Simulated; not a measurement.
**Two runs on LaSe$_{2}$**

System: LaSe$_{2}$ (R-3m, 3 atoms in the cell).
Method of run A: DFT, PBEsol, plane waves, PAW, no spin polarisation.

The structure was built on a prototype by a generator; it need not be a known phase. Text and figures count atoms from 1; the logs count them from 0 in places.

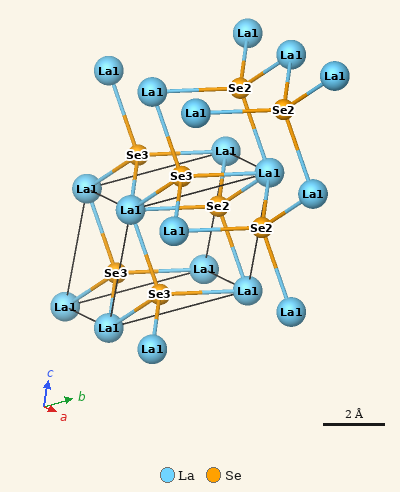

Figure 1. The structure (ball-and-stick view of the reduced cell, repeated 2 × 1 × 2, seen slightly off an axis; atoms are numbered from 1 in the order of the input).

### Input, run A
```yaml
crystal:
  lattice:
    - [2.481042074191, 1.432430309405, 4.0626597089]
    - [-2.481042074191, 1.432430309405, 4.0626597089]
    - [0.0, -2.86486061881, 4.0626597089]
  atoms:
    - { symbol: La, position: [0.0, 0.0, 0.0] }
    - { symbol: Se, position: [0.2497250149, 0.2497250149, 0.2497250149] }
    - { symbol: Se, position: [0.7502749851, 0.7502749851, 0.7502749851] }
basis:
  ecutwfc: 420
  ecutrho_ratio: 4
kpoints:
  mp_grid: { grid: [8, 8, 8] }
hamiltonian:
  xc: pbesol
scf:
  occupations: { method: gaussian, width: 0.05 }
  mixing: { algorithm: anderson, beta: 0.2, ndim: 2 }
output:
  forces: true
  stress: true
  write_density: true
  write_potential: true
  elf: true
  volumetric_format: npy
```

Launched with:
```bash
dft run input.yaml --threads 4 --pin off --max-ram 4096MiB --backend cpu --events-out ev --progress --plain --runs-dir out
```

Hardware: 4 threads of an x86-64 CPU, shared host.

### Output, shortened to warnings, some set-up lines, iterations and results (run A)
```
Basis set: ecut = 420 eV, 1687 PW (Γ), exchange–correlation on 72×72×72 points (8 copies of the dense FFT grid, shifted against one another)
Symmetry: 12 space group operations
k-points: 65 of 512
Initial density: superposition of atomic densities (neutral atoms: chi_scale 0, normalization atom), corrected by the library's trained network
[...]
SCF iter   1: F=—  HF=-17014.006823 eV  |F-HF|=—  |Δ(HF+E_count)|=         —  Δρ=3.31e-3  dr2=1.34e-2  ethr=1.77e-3  ⟨swp⟩=4.3  Hψ=5830  notcnv=0
SCF iter   2: F=—  HF=-17014.003248 eV  |F-HF|=—  |Δ(HF+E_count)|=   3.58e-3  Δρ=2.62e-3  dr2=8.33e-3  ethr=3.12e-5  ⟨swp⟩=2.0  Hψ=3236  notcnv=0  defer=8  κ⁻¹=1.0e0(r=1)
SCF iter   3: F=—  HF=-17014.003983 eV  |F-HF|=—  |Δ(HF+E_count)|=   7.35e-4  Δρ=9.35e-4  dr2=8.08e-4  ethr=1.94e-5  ⟨swp⟩=2.6  Hψ=2792  notcnv=0  defer=8  κ⁻¹=1.0e0(r=1)
SCF iter   4: F=—  HF=-17014.004219 eV  |F-HF|=—  |Δ(HF+E_count)|=   2.36e-4  Δρ=7.69e-4  dr2=4.59e-4  ethr=1.88e-6  ⟨swp⟩=2.0  Hψ=1922  notcnv=0  defer=8  κ⁻¹=1.0e0(r=1)
SCF iter   5: F=—  HF=-17014.004271 eV  |F-HF|=—  |Δ(HF+E_count)|=   5.14e-5  Δρ=5.82e-4  dr2=2.64e-4  ethr=1.07e-6  ⟨swp⟩=1.9  Hψ=1767  notcnv=0  defer=8  κ⁻¹=1.0e0(r=1)
[... 13 lines ...]
SCF iter  19: F=—  HF=-17014.004268 eV  |F-HF|=—  |Δ(HF+E_count)|=   2.92e-8  Δρ=1.63e-5  dr2=2.56e-7  ethr=9.04e-10  ⟨swp⟩=2.0  Hψ=1877  notcnv=0  defer=8  κ⁻¹=1.0e0(r=1)
SCF iter  20: F=—  HF=-17014.004268 eV  |F-HF|=—  |Δ(HF+E_count)|=   1.64e-9  Δρ=1.31e-5  dr2=1.53e-7  ethr=5.94e-10  ⟨swp⟩=2.0  Hψ=1998  notcnv=0  defer=8  κ⁻¹=1.0e0(r=1)
SCF iter  21: F=—  HF=-17014.004268 eV  |F-HF|=—  |Δ(HF+E_count)|=   1.14e-8  Δρ=1.08e-5  dr2=1.06e-7  ethr=2.33e-10  ⟨swp⟩=7.7  Hψ=9648  notcnv=0  κ⁻¹=1.0e0(r=1)
SCF iter  22: F=-17014.004268 eV  HF=-17014.004268 eV  |F-HF|=1.23e-8  |Δ(HF+E_count)|=   2.40e-8  Δρ=8.06e-6  dr2=6.65e-8  ethr=2.33e-10  ⟨swp⟩=7.0  Hψ=9336  notcnv=0
SCF 1 converged in 22 iterations: F = -17014.004268 eV  dr2 = 6.65e-8
SCF converged after 22 iterations
Stability not checked: this state was not tested for a lower state beside it, because the mixer in use, unlike msr1, does not test its closes by its own steps (another_mixer; see scf.mixing.algorithm and scf.lower_state_search)
Free energy (F): -17014.004268 eV
Harris-Foulkes:  -17014.004268 eV  (|F-HF|=1.23e-8)
Internal energy: -17013.998327 eV  (E = F + TS)
E sigma→0 (E₀):  -17014.001298 eV
Entropy (-TS):   -0.005941 eV (-1.980 meV/atom)
Fermi energy:    8.135991 eV
--- Per-component energies (eV) ---
  E_band       = -800.161822
  E_kinetic    = 429.858876
  E_local      = -5476.293618  (includes V_loc(G=0)·N_el)
  E_nonlocal   = -1087.829284
  E_hartree    = 2653.802266
  E_xc         = -345.389735
  E_vxc        = -343.905867  (∫ρ·V_xc dr)
  E_paw        = -9064.783055  (= ΣΔE_a)
  E_vpaw       = 370.394030  (= ΣTr[D̂ρ^β])
  E_aug_tail   = -0.001178  (compensation charges beyond the density's cutoff)
  E_ewald      = -4125.549010
  E_core_change = 2.186410  (= ΣΔE_core)
  E_smearing   = -0.005941  (= −TS)
  E_closure    = 0.000000  (closes the sum)
  Σ components = -17014.004268   (vs F -17014.004268, Δ=0.00e0)
--- Forces (eV/Å), atoms counted from 1 ---
  atom   1  La    -0.00000000     0.00000000     0.00000000
  atom   2  Se    -0.00000000    -0.00000000     0.00124178
  atom   3  Se     0.00000000     0.00000000    -0.00124178
  max |Σ_I F_I| component: 4.34e-19 eV/Å
--- Stress (GPa, compression-positive) ---
        0.021884       0.000000      -0.000000
        0.000000       0.021884      -0.000000
       -0.000000       0.000000      -0.018267
  P = ⅓ Tr σ = 0.0085 GPa (0.085 kbar)
```

The input of run B differs as follows (lines with − go, lines with + come):
```diff
-  mixing: { algorithm: anderson, beta: 0.2, ndim: 2 }
+  n_extra_bands: 4
```

Predict how the results change.

Both reach the same energy, so the change doesn't alter the result. The SCF takes 7 iterations against 22.

### Output, shortened to warnings, some set-up lines, iterations and results (run B)
```
Basis set: ecut = 420 eV, 1687 PW (Γ), exchange–correlation on 72×72×72 points (8 copies of the dense FFT grid, shifted against one another)
Symmetry: 12 space group operations
k-points: 65 of 512
Initial density: superposition of atomic densities (neutral atoms: chi_scale 0, normalization atom), corrected by the library's trained network
[...]
SCF iter   1: F=—  HF=-17014.006823 eV  |F-HF|=—  |Δ(HF+E_count)|=         —  Δρ=3.31e-3  dr2=1.34e-2  ethr=1.77e-3  ⟨swp⟩=4.3  Hψ=5830  notcnv=0
SCF iter   2: F=—  HF=-17014.004191 eV  |F-HF|=—  |Δ(HF+E_count)|=   2.63e-3  Δρ=1.22e-3  dr2=8.96e-4  ethr=3.12e-5  ⟨swp⟩=3.8  Hψ=4038  notcnv=0  defer=8
SCF iter   3: F=—  HF=-17014.004433 eV  |F-HF|=—  |Δ(HF+E_count)|=   2.42e-4  Δρ=4.26e-4  dr2=2.95e-4  ethr=2.08e-6  ⟨swp⟩=2.1  Hψ=3374  notcnv=0  defer=8
SCF iter   4: F=—  HF=-17014.004277 eV  |F-HF|=—  |Δ(HF+E_count)|=   1.56e-4  Δρ=2.10e-4  dr2=3.81e-5  ethr=6.85e-7  ⟨swp⟩=2.0  Hψ=3085  notcnv=0  defer=8
SCF iter   5: F=—  HF=-17014.004269 eV  |F-HF|=—  |Δ(HF+E_count)|=   8.15e-6  Δρ=6.25e-5  dr2=5.28e-6  ethr=8.86e-8  ⟨swp⟩=2.0  Hψ=2453  notcnv=0  defer=8
SCF iter   6: F=—  HF=-17014.004268 eV  |F-HF|=—  |Δ(HF+E_count)|=   1.06e-6  Δρ=1.29e-5  dr2=3.24e-7  ethr=1.23e-8  ⟨swp⟩=2.0  Hψ=2173  notcnv=0  defer=8
SCF iter   7: F=-17014.004268 eV  HF=-17014.004268 eV  |F-HF|=5.66e-9  |Δ(HF+E_count)|=   9.89e-8  Δρ=1.89e-6  dr2=6.73e-9  ethr=2.33e-10  ⟨swp⟩=9.7  Hψ=13353  notcnv=0
SCF 1 converged in 7 iterations: F = -17014.004268 eV  dr2 = 6.73e-9
  Residual-converged pass: ⟨swp⟩=1.0  Hψ=1950  notcnv=0  max |occ|·‖R‖ = 7.1e-9 eV (tolerance 1.0e-8 eV)  dr2=6.73e-9  dr2_onsite=1.38e-9  max |Δocc| = 6.0e-11
SCF converged after 7 iterations
Free energy (F): -17014.004268 eV
Harris-Foulkes:  -17014.004268 eV  (|F-HF|=5.66e-9)
Internal energy: -17013.998327 eV  (E = F + TS)
E sigma→0 (E₀):  -17014.001298 eV
Entropy (-TS):   -0.005941 eV (-1.980 meV/atom)
Fermi energy:    8.135916 eV
--- Per-component energies (eV) ---
  E_band       = -800.164507
  E_kinetic    = 429.859753
  E_local      = -5476.298211  (includes V_loc(G=0)·N_el)
  E_nonlocal   = -1087.829938
  E_hartree    = 2653.806707
  E_xc         = -345.390255
  E_vxc        = -343.906505  (∫ρ·V_xc dr)
  E_paw        = -9064.782605  (= ΣΔE_a)
  E_vpaw       = 370.395935  (= ΣTr[D̂ρ^β])
  E_aug_tail   = -0.001178  (compensation charges beyond the density's cutoff)
  E_ewald      = -4125.549010
  E_core_change = 2.186410  (= ΣΔE_core)
  E_smearing   = -0.005941  (= −TS)
  E_closure    = -0.000000  (closes the sum)
  Σ components = -17014.004268   (vs F -17014.004268, Δ=0.00e0)
--- Forces (eV/Å), atoms counted from 1 ---
  atom   1  La    -0.00000000     0.00000000     0.00000000
  atom   2  Se    -0.00000000    -0.00000000     0.00123482
  atom   3  Se     0.00000000     0.00000000    -0.00123482
  max |Σ_I F_I| component: 2.17e-19 eV/Å
--- Stress (GPa, compression-positive) ---
        0.021856       0.000000      -0.000000
        0.000000       0.021856      -0.000000
       -0.000000       0.000000      -0.018256
  P = ⅓ Tr σ = 0.0085 GPa (0.085 kbar)
```

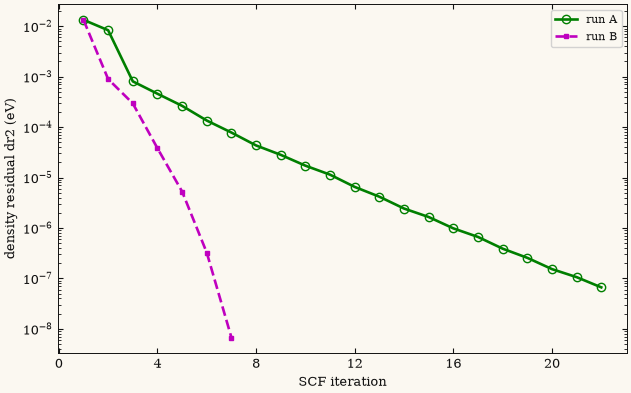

Figure 2. Convergence of the two runs: density residual dr2 against the SCF iteration. Run A takes 22 iterations in all, and run B takes 7.

### The two runs side by side

```tsv
quantity	run A	run B
outcome	converged	converged
free energy per atom (eV)	−5671.3348	−5671.3348
energy per atom, smearing taken to zero (eV)	−5671.3338	−5671.3338
pressure (GPa)	0.01	0.01
largest force (eV/Å)	0.001	0.001
SCF iterations	22	7
irreducible k-points	65	65
plane waves at Γ	1687	1687
wall time (shared host)	6.7 s	3.7 s
```
